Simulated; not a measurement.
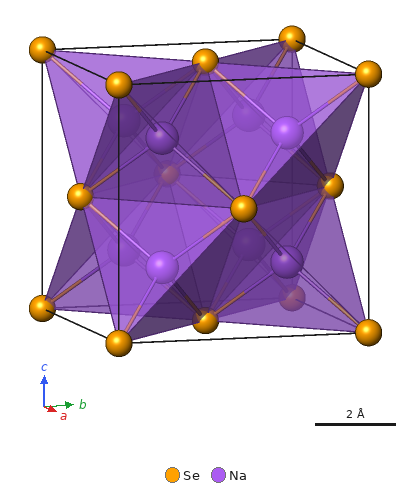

The input geometry (polyhedral view of the cell 4 times as large as that of the calculation, set on its symmetry axes, seen slightly off an axis; polyhedra are completed across the faces of the cell).

Band-structure calculation of Na2Se

The run: band-structure calculation of Na2Se (3 atoms in the cell). Method and program: DFT, PBE, plane waves, PAW, no spin polarisation.

The structure was built on a prototype by a generator. The geometry comes from this level: r2SCAN (a point of a series of strains). It belongs to a series of runs on one base structure; here: hydrostatic strain -2.9%.

**Output**
```
scf.n_extra_bands = 4 over 17 filled bands (N_el = 34.0): the run solves 21 bands
Engine: dft, x86_64-unknown-linux-gnu
Pseudopotentials: kind: paw
Pseudopotential: Se, paw, valence charge 16, recommended cutoff 420 eV (normal), Se.paw
Pseudopotential: Na, paw, valence charge 9, recommended cutoff 420 eV (normal), Na.paw
Functional definition: PBE
  parameter kappa = 0.804
  parameter beta = 0.06672455060314922
  exchange = pbe_x(kappa = kappa, mu = beta*pi^2/3)
  correlation = pbe_c(beta = beta)
Crystal: 3 atoms, lattice volume = 71.374 Å³
Basis set: ecut = 420 eV, 1411 PW (Γ), exchange–correlation on 64×64×64 points (8 copies of the dense FFT grid, shifted against one another)
Bands: 21, of which v1, the nominal top of the filled ones, is band 17 counted from 1 (16 counted from 0)
Symmetry: 48 space group operations
Space group: Fm-3m (ITA 225), of the structure as read, at distance tolerance 4.1e-5 Å
k-points: 16 of 216
Non-local potential: Se, projectors of the file, l = 0: 2, l = 1: 2, l = 2: 3, l = 3: 1
Non-local potential: Na, projectors of the file, l = 0: 3, l = 1: 2, l = 2: 1
PAW form: soft (Blöchl's): semilocal exchange-correlation on the pseudo side does not see the compensation charge
PAW one-centre angular grid: Se, 590 points (default); XC on 64 Gauss nodes
PAW one-centre angular grid: Na, 110 points (default); XC on 64 Gauss nodes
Initial density: superposition of atomic densities (neutral atoms: chi_scale 0, normalization atom), corrected by the library's trained network
Initial wavefunctions: pseudopotential atomic-orbital guess
Functional: x = pbe(κ = 0.804, μ = 0.2195149727645171), c = pbe(β = 0.06672455060314922)
SCF iter   1: F=—  HF=-8445.040171 eV  |F-HF|=—  |Δ(HF+E_count)|=         —  Δρ=4.58e-4  dr2=2.71e-4  ethr=1.77e-3  ⟨swp⟩=6.0  Hψ=1416  notcnv=0
preconditioner: auto → none  [insulator: Δε(μ)=2.336 eV  Ē_g=9.642 eV  σ=0.020 eV  W_gap=1.00  n_scr=14 (ndim 8)  ℏωp=12.4 eV  f_vac=0.164  D(μ)=0.00/eV (n_scr^D=0)  ε∞_Penn≈2.7]
SCF iter   2: F=—  HF=-8445.038925 eV  |F-HF|=—  |Δ(HF+E_count)|=   1.25e-3  Δρ=5.45e-4  dr2=5.45e-4  ethr=7.98e-7  ⟨swp⟩=2.6  Hψ=778  notcnv=0
SCF iter   3: F=—  HF=-8445.038792 eV  |F-HF|=—  |Δ(HF+E_count)|=   1.34e-4  Δρ=2.60e-4  dr2=1.10e-4  ethr=7.98e-7  ⟨swp⟩=2.0  Hψ=400  notcnv=0
SCF iter   4: F=—  HF=-8445.038784 eV  |F-HF|=—  |Δ(HF+E_count)|=   7.78e-6  Δρ=1.30e-4  dr2=1.45e-5  ethr=3.25e-7  ⟨swp⟩=2.0  Hψ=400  notcnv=0
SCF iter   5: F=—  HF=-8445.038651 eV  |F-HF|=—  |Δ(HF+E_count)|=   1.33e-4  Δρ=4.99e-5  dr2=3.14e-6  ethr=4.27e-8  ⟨swp⟩=3.0  Hψ=609  notcnv=0
SCF iter   6: F=—  HF=-8445.038650 eV  |F-HF|=—  |Δ(HF+E_count)|=   1.20e-6  Δρ=1.20e-5  dr2=2.04e-7  ethr=9.25e-9  ⟨swp⟩=2.0  Hψ=400  notcnv=0
SCF iter   7: F=-8445.038650 eV  HF=-8445.038650 eV  |F-HF|=1.30e-8  |Δ(HF+E_count)|=   9.07e-8  Δρ=2.69e-6  dr2=1.15e-8  ethr=2.94e-10  ⟨swp⟩=7.4  Hψ=1756  notcnv=0
SCF 1 converged in 7 iterations: F = -8445.038650 eV  dr2 = 1.15e-8
  greatest PAW one-centre occupation: 1.000 electrons in one spin orbital (limit 2), on the Se atom at site 0 (counted from 0), in its partial waves of l = 2
NSCF: frozen V_eff on 6 k-points
SCF converged after 7 iterations
Free energy (F): -8445.038650 eV
Harris-Foulkes:  -8445.038650 eV  (|F-HF|=1.30e-8)
Internal energy: -8445.038650 eV  (E = F + TS)
E sigma→0 (E₀):  -8445.038650 eV
Fermi energy:    4.609053 eV
--- Per-component energies (eV) ---
  E_band       = -830.470274
  E_kinetic    = 363.563332
  E_local      = -5287.973467  (includes V_loc(G=0)·N_el)
  E_nonlocal   = -365.789878
  E_hartree    = 2260.222639
  E_xc         = -184.431737
  E_vxc        = -201.359886  (∫ρ·V_xc dr)
  E_paw        = -2437.017185  (= ΣΔE_a)
  E_vpaw       = 140.651257  (= ΣTr[D̂ρ^β])
  E_aug_tail   = -0.000660  (compensation charges beyond the density's cutoff)
  E_ewald      = -2793.611694
  E_smearing   = -0.000000  (= −TS)
  E_closure    = -0.000000  (closes the sum)
  Σ components = -8445.038650   (vs F -8445.038650, Δ=0.00e0)
--- Forces (eV/Å), atoms counted from 1 ---
  atom   1  Se    -0.00000000     0.00000000    -0.00000000
  atom   2  Na    -0.00000000     0.00000000     0.00000000
  atom   3  Na    -0.00000000    -0.00000000     0.00000000
  max |Σ_I F_I| component: 1.85e-17 eV/Å
--- Stress (GPa, compression-positive) ---
        3.631182       0.000000       0.000000
       -0.000000       3.631182      -0.000000
        0.000000       0.000000       3.631182
  P = ⅓ Tr σ = 3.6312 GPa (36.312 kbar)
--- Band table (eV; the first three rows and the last of 16) ---
  k-point 0: bands = ["-47.0140", "-47.0030", "-41.6766", "-41.6766", "-41.6766", "-41.6732", "-41.6732", "-18.9621", "-18.9621", "-18.9621", "-18.9108", "-18.9108", "-18.9108", "-7.3055", "3.4151", "3.4151", "3.4151", "5.7683", "10.7786", "10.7786", "10.7786"]
  k-point 1: bands = ["-47.0132", "-47.0037", "-41.6766", "-41.6766", "-41.6766", "-41.6732", "-41.6732", "-18.9601", "-18.9589", "-18.9589", "-18.9162", "-18.9144", "-18.9144", "-7.2427", "2.7090", "3.3710", "3.3710", "6.6273", "10.5022", "10.8973", "10.8973"]
  k-point 2: bands = ["-47.0112", "-47.0057", "-41.6766", "-41.6766", "-41.6765", "-41.6732", "-41.6732", "-18.9541", "-18.9500", "-18.9500", "-18.9289", "-18.9243", "-18.9243", "-7.1122", "1.8331", "3.2879", "3.2879", "7.6500", "10.1933", "10.4394", "10.4394"]
  k-point 15: bands = ["-47.0093", "-47.0075", "-41.6765", "-41.6765", "-41.6765", "-41.6732", "-41.6732", "-18.9863", "-18.9767", "-18.9562", "-18.9210", "-18.9019", "-18.8987", "-6.9606", "1.9258", "2.4953", "2.7314", "7.6814", "9.8069", "11.0158", "11.4800"]
```

**File bands.tsv**
```
# k_distance	band_0	band_1	band_2	band_3	band_4	band_5	band_6	band_7	band_8	band_9	band_10	band_11	band_12	band_13	band_14	band_15	band_16	band_17	band_18	band_19	band_20
# fermi_ev = 4.609053
# lock_threshold_ev = 1e-6
# [0, 0, 0] at k_distance = 0.000000
# [0.5, 0, 0.5] at k_distance = 0.954215
# [0.625, 0.25, 0.625] at k_distance = 1.291580
# [0.375, 0.375, 0.75] at k_distance = 1.875915
# [0.5, 0.5, 0.5] at k_distance = 2.460250
# [0.5, 0.25, 0.75] at k_distance = 3.134982
# levels_relative_to = fermi_ev
# free_energy_ev = -8445.038650
# largest_residual_norms_ev = 4.913e-4 4.902e-4 4.001e-4 3.988e-4 3.366e-4 4.429e-4 4.358e-4 5.442e-4 6.602e-4 7.526e-4 7.077e-4 6.514e-4 8.095e-4 7.648e-4 9.856e-4 1.743e-3 1.771e-3 1.174e-3 8.815e-4 6.670e-4 1.040e-3
0.000000	-51.623021	-51.612014	-46.285630	-46.285630	-46.285630	-46.282275	-46.282275	-23.571185	-23.571185	-23.571185	-23.519806	-23.519806	-23.519806	-11.914553	-1.193999	-1.193999	-1.193999	1.159201	6.169582	6.169582	6.169582
0.954215	-51.619245	-51.615620	-46.285588	-46.285588	-46.285543	-46.282281	-46.282256	-23.598453	-23.582691	-23.582691	-23.512447	-23.512447	-23.506272	-11.570575	-2.924199	-1.761002	-1.761002	2.319381	4.403345	7.841793	8.620835
1.291580	-51.618184	-51.616685	-46.285593	-46.285573	-46.285556	-46.282276	-46.282263	-23.594384	-23.575325	-23.573419	-23.522541	-23.521024	-23.508095	-11.576880	-2.653718	-2.315514	-1.631329	3.072602	5.094607	6.960442	7.261737
1.875915	-51.618184	-51.616685	-46.285593	-46.285573	-46.285556	-46.282276	-46.282263	-23.594384	-23.575325	-23.573419	-23.522541	-23.521024	-23.508095	-11.576880	-2.653718	-2.315514	-1.631329	3.072602	5.094607	6.960442	7.261737
2.460250	-51.617471	-51.617439	-46.285608	-46.285608	-46.285547	-46.282271	-46.282271	-23.555451	-23.549076	-23.547530	-23.547530	-23.545357	-23.545357	-11.653298	-3.114078	-1.360574	-1.360574	3.321976	5.486565	5.573469	5.573469
3.134982	-51.617433	-51.617433	-46.285588	-46.285565	-46.285565	-46.282273	-46.282264	-23.593799	-23.587348	-23.547693	-23.547693	-23.509672	-23.509049	-11.569394	-2.416074	-2.416074	-1.913506	3.456346	5.770714	6.006124	6.006124
```

**File rho_z.tsv**
```
# z_ang	rho[e/angstrom^3]
# format = dft-planar-average/11
# lattice	0.000000000	3.292333244	3.292333244
# lattice	3.292333244	0.000000000	3.292333244
# lattice	3.292333244	3.292333244	0.000000000
# sites	3
# site	34	0.000000000	0.000000000	0.000000000
# site	11	1.646166622	1.646166622	1.646166622
# site	11	4.938499866	4.938499866	4.938499866
0.000000	1.081166e0
0.145502	9.840088e-1
0.291004	7.619783e-1
0.436506	5.562514e-1
0.582008	4.645691e-1
0.727510	4.952620e-1
0.873012	5.925290e-1
1.018514	6.812889e-1
1.164016	7.025891e-1
1.309518	6.337224e-1
1.455019	4.919647e-1
1.600521	3.233919e-1
1.746023	1.809120e-1
1.891525	9.460115e-2
2.037027	5.663874e-2
2.182529	4.237336e-2
2.328031	3.827194e-2
2.473533	4.237336e-2
2.619035	5.663874e-2
2.764537	9.460115e-2
2.910039	1.809120e-1
3.055541	3.233919e-1
3.201043	4.919647e-1
3.346545	6.337224e-1
3.492047	7.025891e-1
3.637549	6.812889e-1
3.783051	5.925290e-1
3.928553	4.952620e-1
4.074055	4.645691e-1
4.219556	5.562514e-1
4.365058	7.619783e-1
4.510560	9.840088e-1
```

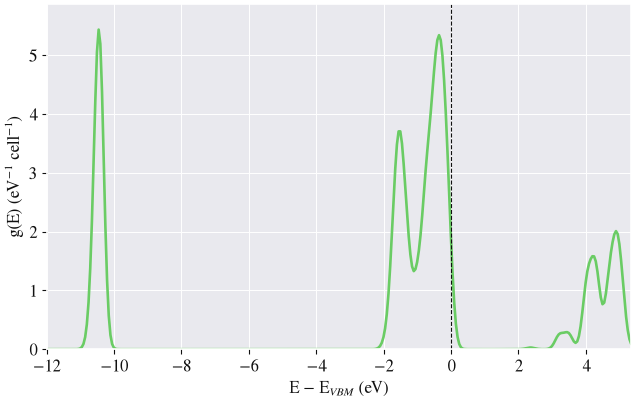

Density of states (the curve is built from the levels of the k mesh with Gaussians 0.3 eV wide, which also blur the band edges), with energies from the valence-band top. There is a gap of 2.35 eV on the k-point mesh. Small ripples come from the finite k-point mesh.

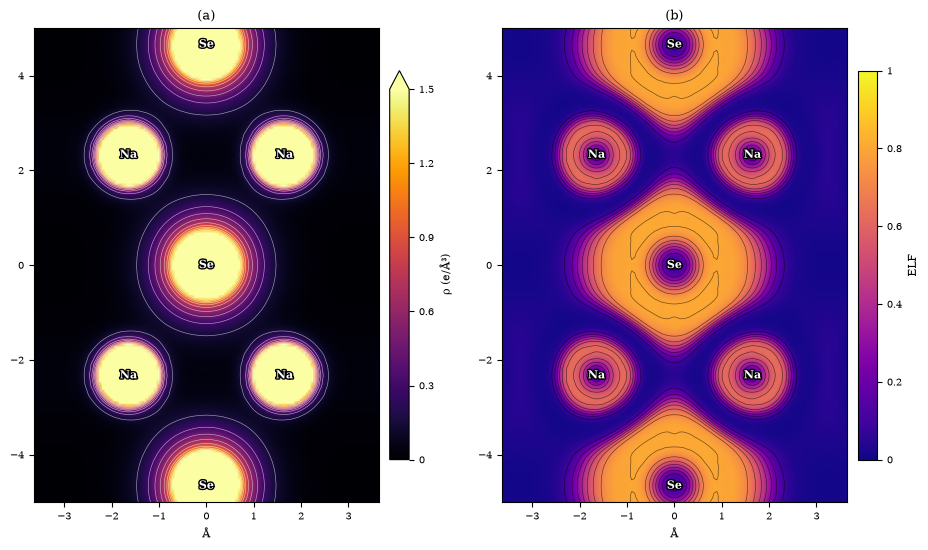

(a) valence pseudo-density; (b) ELF on the (011) plane of the conventional cell. Atoms in the plane: Se and Na. Na–Se (2.85 Å): ρ is about 0.18 e/Å³ halfway; the ELF is about 0.60 at the midpoint (ionic bonding with no shared pair). Away from the nuclei the density in this plane falls to 0.006 e/Å³ at its lowest. The strong features right at Na lie inside the PAW spheres (semicore, d or f shells) and say nothing about bonding. In a PAW calculation such maps are meaningful between the atoms, not at the nuclei.

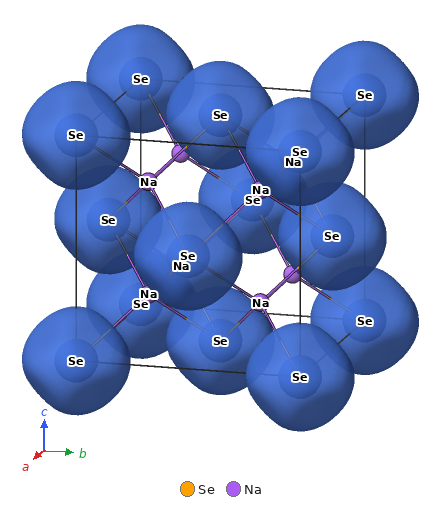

Isosurface of the electron localisation function at 0.7 (blue), seen slightly off an axis. Core shells and regions of very low density are left out. Sticks mark near contacts. The outline is the cell set on symmetry axes. Profiles from the grid: Na–Se (2.85 Å): the ELF is about 0.60 at the midpoint, as expected for two separate closed shells.

The run was set up as follows.

**Input file**
```yaml
crystal:
  lattice:
    - [0.0, 3.2923332441, 3.2923332441]
    - [3.2923332441, 0.0, 3.2923332441]
    - [3.2923332441, 3.2923332441, 0.0]
  atoms:
    - { symbol: Se, position: [0.0, 0.0, 0.0] }
    - { symbol: Na, position: [0.25, 0.25, 0.25] }
    - { symbol: Na, position: [0.75, 0.75, 0.75] }
kpoints:
  mp_grid: { grid: [6, 6, 6] }
  band_path:
    path:
      - [0.0, 0.0, 0.0]
      - [0.5, 0.0, 0.5]
      - [0.625, 0.25, 0.625]
      - [0.375, 0.375, 0.75]
      - [0.5, 0.5, 0.5]
      - [0.5, 0.25, 0.75]
    npoints: 1
hamiltonian:
  xc: pbe
scf:
  occupations: { method: fermi_dirac, width: 0.02 }
  n_extra_bands: 4
output:
  forces: true
  stress: true
  eigenvalues: true
  write_density: true
  write_potential: true
  elf: true
  volumetric_format: npy
```

Launch command:
```bash
dft run input.yaml --threads 4 --pin off --max-ram 3686MiB --backend cpu --events-out ev --progress --plain --runs-dir out
```

**Key numbers**

| quantity | value |
| --- | --- |
| outcome | converged |
| space group (tolerance 0.01 Å) | Fm-3m (225) |
| electrons treated | 34 |
| free energy | −8445.0387 eV |
| Fermi energy | 4.609 eV |
| gap on the k-point mesh | 2.35 eV |
| pressure | 3.63 GPa |
| largest force (length of the vector) | under 0.001 eV/Å |
| hardware | 4 threads of an x86-64 CPU, shared host |
| wall time | 2 s (CPU time 4.8 s) |
| peak memory | 0.36 GiB |
